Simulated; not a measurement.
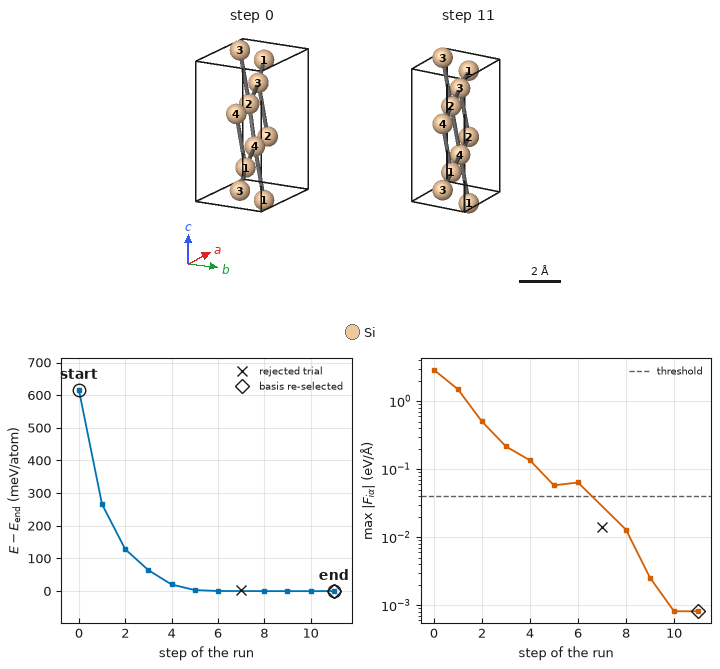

First and last geometry of a relaxation of solid Si (built on the iodine_64 type) (coarse preliminary run), with the history of the run. The picture is a ball-and-stick view of the cell of the calculation, seen from a free direction.

Case: iodine type (Cmce, No. 64).

The calculation used DFT PBE, scalar-relativistic, plane waves, PAW. Settings: plane-wave cutoff 420 eV; k-point mesh 6 × 6 × 2; occupations gaussian; smearing width 0.1 eV; no spin polarisation; cell and atoms relaxed; force threshold 0.04 eV/Å; at most 70 steps.

> Read the history and describe the run.

It converged. Over 9 accepted moves (11 points after the start) the energy falls by 616 meV per atom. Largest force component: 2.9 eV/Å at the start, 0.00082 eV/Å at the end. Pressure: −4.63 GPa at the start and −0.04 GPa at the end. The line search rejected the trial step at point 7 of the run, counted from 0. At 1 point the geometry stayed and the basis and grid were re-selected for the new cell (energy shift of 0.2 meV per atom at most each time). The largest moves relative to the cell, 0.36 Å, are those of Si1, Si2, Si3 and Si4. Si4 goes roughly along [−1 1 0]. Cell: a = b 3.445 → 2.874 Å (−16.6 %), c 7.749 → 7.322 Å (−5.5 %), γ 66.9° → 77.2°. Volume −30.3 %. Among the contacts that change: Si1–Si3 3.219 → 2.562 Å, Si1–Si4 3.537 → 2.898 Å, Si1–Si3 (another image) 3.482 → 2.898 Å, Si1–Si1 3.445 → 2.874 Å. New near contacts form: Si1–Si3 (3.22 → 2.56 Å), Si2–Si4 (3.22 → 2.56 Å). The space group (tolerance 0.01 Å) goes from Cmce (No. 64) to Fmmm (No. 69). The run took of the order of 24 core-seconds on a shared host.

```json
{"step": "0", "E − E(0), meV/atom": "0.00", "largest force component, eV/Å": "2.8894", "pressure, GPa": "-4.63", "volume, Å³/atom": "21.155", "note": ""}
{"step": "1", "E − E(0), meV/atom": "-350.19", "largest force component, eV/Å": "1.4965", "pressure, GPa": "-5.27", "volume, Å³/atom": "18.436", "note": ""}
{"step": "2", "E − E(0), meV/atom": "-487.78", "largest force component, eV/Å": "0.5039", "pressure, GPa": "2.90", "volume, Å³/atom": "16.036", "note": ""}
{"step": "3", "E − E(0), meV/atom": "-551.90", "largest force component, eV/Å": "0.2164", "pressure, GPa": "1.93", "volume, Å³/atom": "15.197", "note": ""}
{"step": "4", "E − E(0), meV/atom": "-595.76", "largest force component, eV/Å": "0.1355", "pressure, GPa": "-1.09", "volume, Å³/atom": "15.218", "note": ""}
{"step": "5", "E − E(0), meV/atom": "-612.87", "largest force component, eV/Å": "0.0580", "pressure, GPa": "-0.51", "volume, Å³/atom": "14.697", "note": ""}
{"step": "6", "E − E(0), meV/atom": "-615.72", "largest force component, eV/Å": "0.0639", "pressure, GPa": "-0.29", "volume, Å³/atom": "14.789", "note": ""}
{"step": "7", "E − E(0), meV/atom": "-614.16", "largest force component, eV/Å": "0.0142", "pressure, GPa": "0.02", "volume, Å³/atom": "14.695", "note": "rejected"}
{"step": "8", "E − E(0), meV/atom": "-616.04", "largest force component, eV/Å": "0.0129", "pressure, GPa": "0.40", "volume, Å³/atom": "14.679", "note": ""}
{"step": "9", "E − E(0), meV/atom": "-616.08", "largest force component, eV/Å": "0.0025", "pressure, GPa": "-0.16", "volume, Å³/atom": "14.761", "note": ""}
{"step": "10", "E − E(0), meV/atom": "-616.14", "largest force component, eV/Å": "0.0008", "pressure, GPa": "-0.01", "volume, Å³/atom": "14.738", "note": ""}
{"step": "11", "E − E(0), meV/atom": "-615.97", "largest force component, eV/Å": "0.0008", "pressure, GPa": "-0.04", "volume, Å³/atom": "14.738", "note": "same geometry, new basis"}
```

Limits of the set-up: the k-point mesh may be coarse for a cell with partly filled bands.
